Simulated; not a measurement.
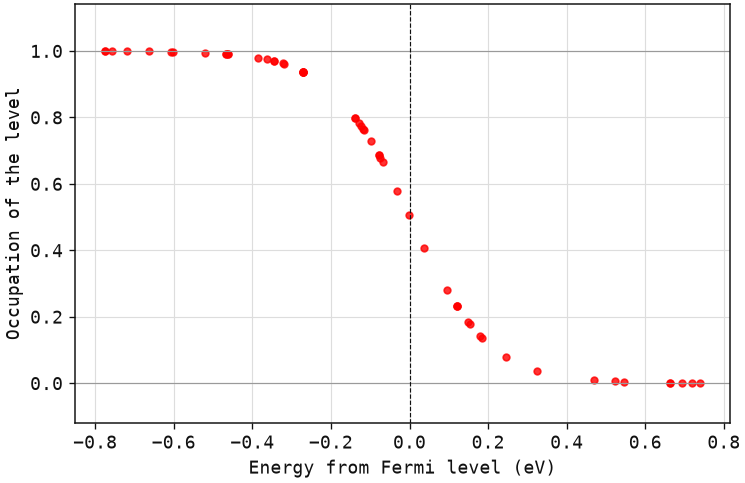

Occupations of the one-electron levels of the k mesh against their energy, from a run on Mn3AlN, space group Pm-3m (No. 221), 5 atoms in the cell, with the program.

Name the smearing function and its width.

Answer. Fermi-Dirac smearing with a width of 0.1 eV. The occupations stay between 0 and 1 and have long exponential tails; the slope at the Fermi level is 1/(4 × width).

The run behind this (5 atoms in its input) took 1.6 s (wall time) on one thread (processor not recorded). The program was a development build.
